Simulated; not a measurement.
A series of calculations on As2Ru

**1. Relaxation**

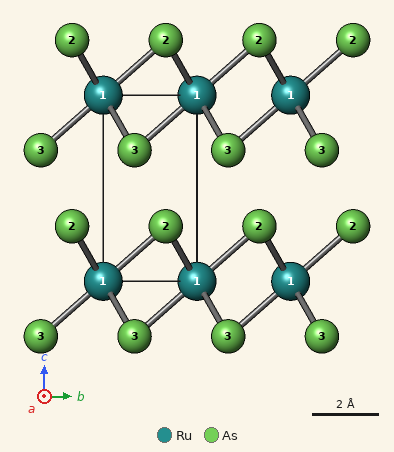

Crystalline As2Ru (built on the CdI2 type), before the relaxation. Style: ball-and-stick. Shown: the cell of the calculation, repeated 1 × 2 × 1 with one cell outlined, along the a axis.

Case: volume × 1.070.

Method: DFT PBE, scalar-relativistic, plane waves, PAW.

The input:
```yaml
crystal:
  lattice:
    - [3.3264374514, 0.0, 0.0]
    - [-1.6632187257, 2.880779337, 0.0]
    - [0.0, 0.0, 5.7237492557]
  atoms:
    - { symbol: Ru, position: [0.0, 0.0, 0.0] }
    - { symbol: As, position: [0.3333333333, 0.6666666667, 0.2956407046] }
    - { symbol: As, position: [0.6666666667, 0.3333333333, 0.7043592954] }
basis:
  ecutwfc: 420
  ecutrho_ratio: 4
kpoints:
  mp_grid: { grid: [12, 12, 6] }
hamiltonian:
  xc: pbe
scf:
  occupations: { method: gaussian, width: 0.05 }
output:
  forces: true
  stress: true
  eigenvalues: true
relax:
  f_tol: 0.01
  max_steps: 40
  cell: { stress_tol: 0.1, fix: [volume] }
```

Run as
```bash
dft run input.yaml --threads 2 --pin off --max-ram 2662MiB --backend cpu --events-out ev --progress --plain --runs-dir out
```

Q: Where does the relaxation end?

A: The largest moves relative to the cell, 0.027 Å, are those of As2 and As3. As3 goes along +c. Ru stays in place. The drawn cell changes at constant volume: a = b 3.326 → 3.320 Å (−0.2 %), c 5.724 → 5.744 Å (+0.4 %). Near-neighbour distances that change, for instance: Ru1–As2 2.560 → 2.543 Å. The space group stays P-3m1 (No. 164). Over 2 accepted moves (3 points after the start) the energy falls by 7.0 meV per cell of the calculation. The largest force component goes from 0.27 to under 0.0001 eV/Å. Pressure: −6.49 GPa at the start and −5.05 GPa at the end. The SCF was repeated once at an unchanged geometry on a basis and grid sized afresh for the cell, which shifted the energy by less than 0.05 meV per cell of the calculation at most. The run took 13 s on 2 threads of Arm Neoverse V2, with other jobs on the host, peak memory 0.43 GiB.

The structure at the end:

```
CELL_PARAMETERS angstrom
3.32043 0.00000 0.00000
-1.66021 2.87557 0.00000
0.00000 0.00000 5.74450
ATOMIC_POSITIONS crystal
Ru 0.00000 0.00000 0.00000
As 0.33333 0.66667 0.29096
As 0.66667 0.33333 0.70904
```

**2. Relaxation**

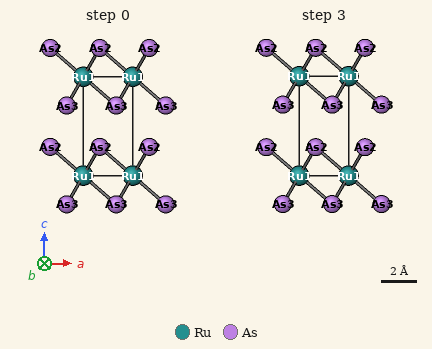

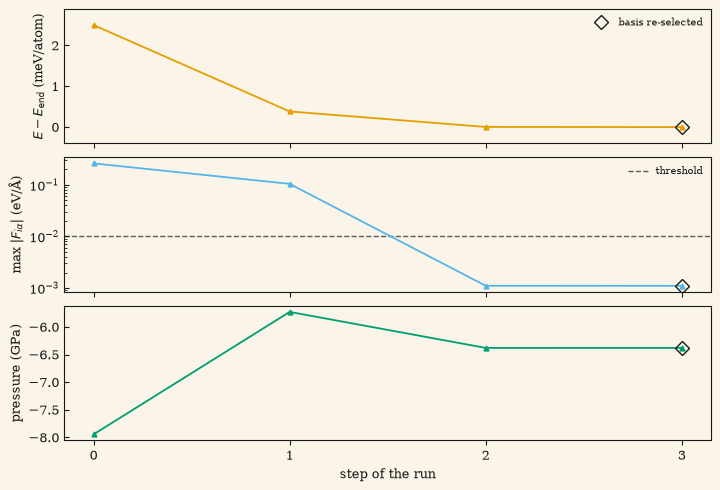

First and last geometry of a relaxation of solid As2Ru (built on the CdI2 type), with the history of the run. A ball-and-stick model of the cell of the calculation, seen along the b axis.

Case: volume × 1.100.

Computed with an electronic-structure code, DFT PBE, scalar-relativistic, plane waves, PAW.

The input:
```yaml
crystal:
  lattice:
    - [3.3511711981, 0.0, 0.0]
    - [-1.675585599, 2.90219939, 0.0]
    - [0.0, 0.0, 5.7976901481]
  atoms:
    - { symbol: Ru, position: [0.0, 0.0, 0.0] }
    - { symbol: As, position: [0.3333333333, 0.6666666667, 0.2909554222] }
    - { symbol: As, position: [0.6666666667, 0.3333333333, 0.7090445778] }
basis:
  ecutwfc: 420
  ecutrho_ratio: 4
kpoints:
  mp_grid: { grid: [12, 12, 6] }
hamiltonian:
  xc: pbe
scf:
  occupations: { method: gaussian, width: 0.05 }
output:
  forces: true
  stress: true
  eigenvalues: true
relax:
  f_tol: 0.01
  max_steps: 40
  cell: { stress_tol: 0.1, fix: [volume] }
```

Command:
```bash
dft run input.yaml --threads 2 --pin off --max-ram 2662MiB --backend cpu --events-out ev --progress --plain --runs-dir out
```

Read the history and describe the run.

It converged. The largest moves relative to the cell, 0.030 Å, are those of As2 and As3. As3 goes along +c. Ru stays in place. The drawn cell changes at constant volume: a = b 3.351 → 3.342 Å (−0.3 %), c 5.798 → 5.831 Å (+0.6 %). Among the contacts that change: Ru1–As2 2.567 → 2.550 Å. The space group stays P-3m1 (No. 164). Over 2 accepted moves (3 points after the start) the energy falls by 2.5 meV per atom. The largest force component goes from 0.26 to 0.0011 eV/Å. The pressure goes from −7.94 to −6.38 GPa. The SCF was repeated once at an unchanged geometry on a basis and grid sized afresh for the cell, which shifted the energy by less than 0.05 meV per atom at most.

**3. Distortion**

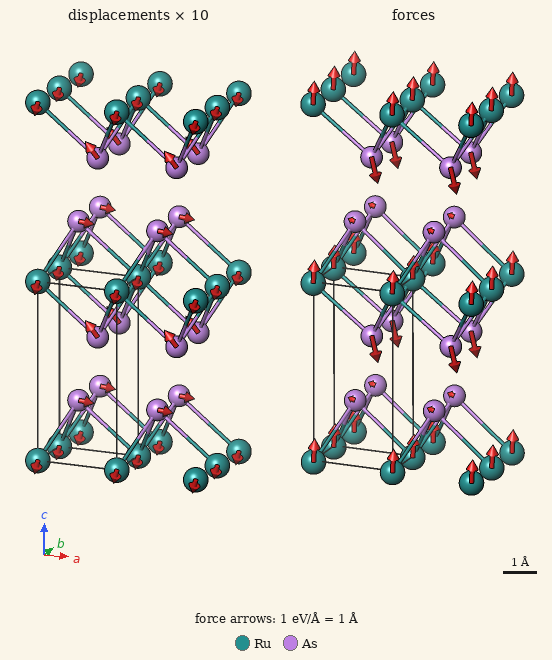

Left: crystalline As$_{2}$Ru (built on the CdI2 type), with red arrows for the displacements applied to it (without the part that the change of the cell carries along). Right: the displaced structure with the computed forces. Besides, the cell is strained by +1.8 % along [3 −2 −1], −0.5 % along [2 0 3], −1.4 % roughly along [1 1 0] (volume −0.2 %). Style: ball-and-stick. Shown: the cell of the calculation, repeated 2 × 2 × 2 with one cell outlined, slightly off an axis.

The calculation used DFT PBE, scalar-relativistic, plane waves, PAW. Settings: plane-wave cutoff 420 eV; k-point mesh 12 × 12 × 6; occupations gaussian; smearing width 0.05 eV; no spin polarisation.

> How do the forces relate to the distortion?

Atoms are displaced by up to 0.07 Å (root mean square over those that move 0.06 Å) relative to the cell: Ru 0.05 Å along [−1 1 −2]. No relaxation follows. It costs 18.0 meV per atom. Pressure: 0.0 GPa before, 2.8 GPa after. The principal stresses (compression positive) are 4.9 GPa along [3 2 −2], 2.8 GPa along [3 −1 1], 0.7 GPa roughly along [2 3 1]. The largest force is 0.91 eV/Å, on an As atom. The forces mostly point back along the displacements (cosine −0.89). Among the bonded contacts that change: As–Ru 2.523 → 2.436 to 2.583 Å. The space group (tolerance 0.01 Å) goes from P-3m1 (No. 164) to P1 (No. 1).
